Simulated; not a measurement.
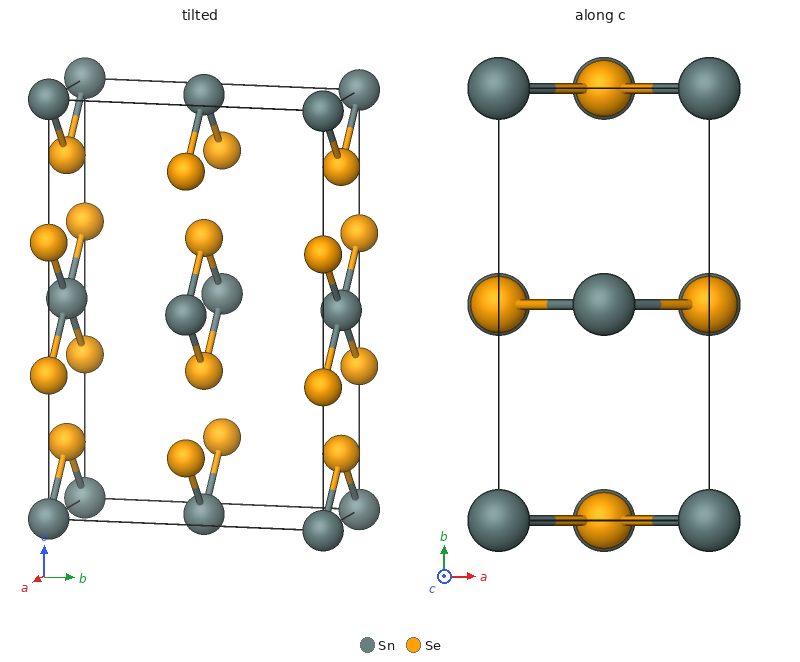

The crystal in a ball-and-stick representation, seen slightly off an axis and along the c axis. The wireframe shows the conventional unit cell. Cell: a = 3.89 Å, b = 7.98 Å, c = 11.93 Å, α = 90.00°, β = 90.00°, γ = 90.00°.

The model was built from a random cell made by a generator, so it need not be a real form of the compound. Earlier steps of the study may have refined or changed the cell and positions. A calculation with the program used it as input.

Q: Explain the picture.

A: It has the composition SnSe2. It is face-centred orthorhombic, space group Fmmm (No. 69). Content of the cell: 4 Sn, 8 Se (Z = 4). Around each Sn lie four Se in a square planar arrangement at about 2.7 Å. Around each Se lie two Sn in a bent arrangement at about 2.7 Å. The bonds build SnSe2 chains along [100].

Run with DFT PBE, scalar-relativistic, plane waves, PAW and these settings: plane waves up to 420 eV, k-points about 0.13 Å⁻¹ apart, Gaussian smearing of 0.1 eV, no spin polarisation.

Q: How large a gap does the method give, if there is one?

A: No gap: in this calculation bands cross the Fermi level.

Q: How are the electrons shared out in a Bader analysis?

A: Sn +0.94 e; Se -0.47 e.

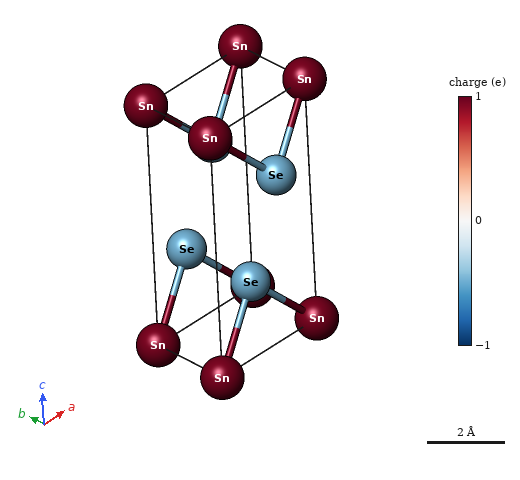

The atoms coloured by those charges. The run's cell of 3 atoms is drawn in a reduced setting, so axes and origin can differ from the first picture.

Q: Is this an equilibrium geometry for the method given?

A: Yes. The largest force is 0.01 eV/Å. The pressure is 0.0 GPa, close to zero.

Timing: the PBE single point behind this (3 atoms in its input) took 2.5 min of wall time on one thread of Arm Neoverse V2, with a peak memory of 1.5 GiB. The command was `dft run input.yaml --threads 1 --pin off --max-ram 2560MiB --backend cpu --events-out ev --progress --plain --runs-dir out`. The host was shared with other jobs. The program was a development build.
